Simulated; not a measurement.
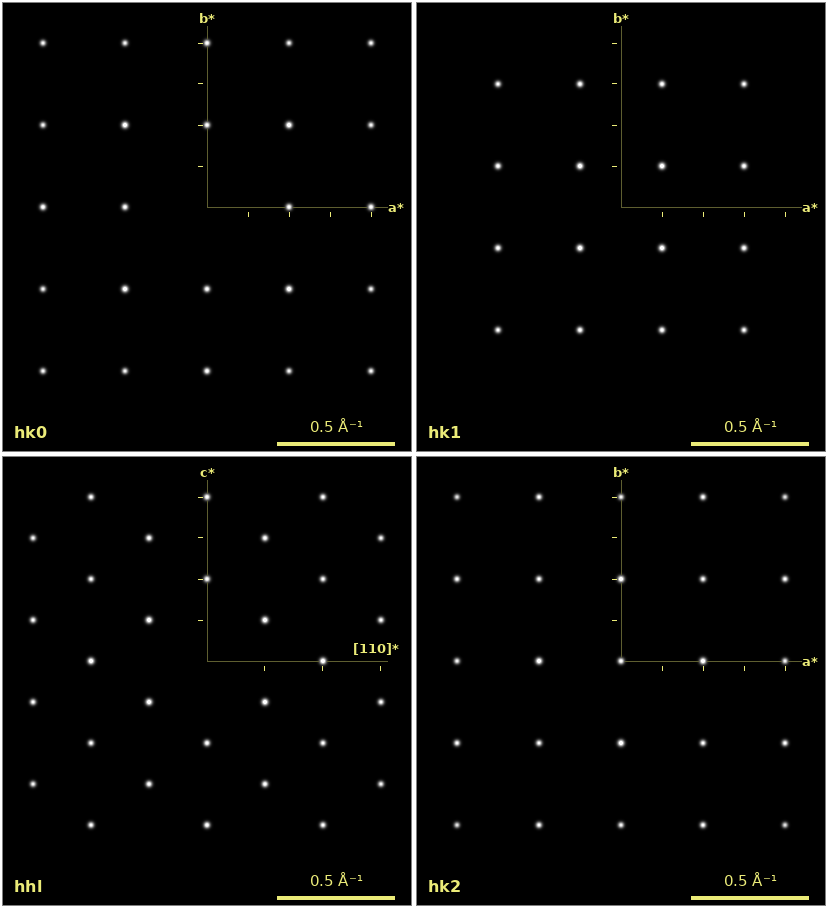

Four undistorted layers of reciprocal space, calculated for a single crystal (X-rays, kinematic |F|², B = 0.5 Å²). Tick marks count the reciprocal lattice steps of the conventional cell along each axis.

Read the reciprocal cell and give the direct cell.

a* = 0.176, b* = 0.176, c* = 0.176 Å⁻¹; the cell is cubic with a = 5.68 Å.

Which reflection conditions do the layers show?

Reflections are present only under these conditions. hkl: h + k = 2n, h + l = 2n; hk0: h = 2n, k = 2n; hhl: h + l = 2n; h00: h = 2n. The lattice is face-centred (F).

Which space groups fit?

The intensities have Laue symmetry m-3m (the hk0 layer shows 4mm, hk1 shows 4mm). With these conditions the candidates are F432 (No. 209), F-43m (No. 216), Fm-3m (No. 225). Diffraction geometry alone does not choose among them; the structure has Fm-3m. The compound is PaO2. Structure: the input geometry of an electronic-structure calculation (not necessarily at equilibrium).

Time and hardware: the PBEsol single point behind this (3 atoms in its input) took 3.4 s of wall time on 4 threads (processor not recorded). Launch command: `dft run input.yaml --threads 4 --pin off --max-ram 8192MiB --backend cpu --events-out ev --progress --plain --runs-dir out`. The program was a development build.
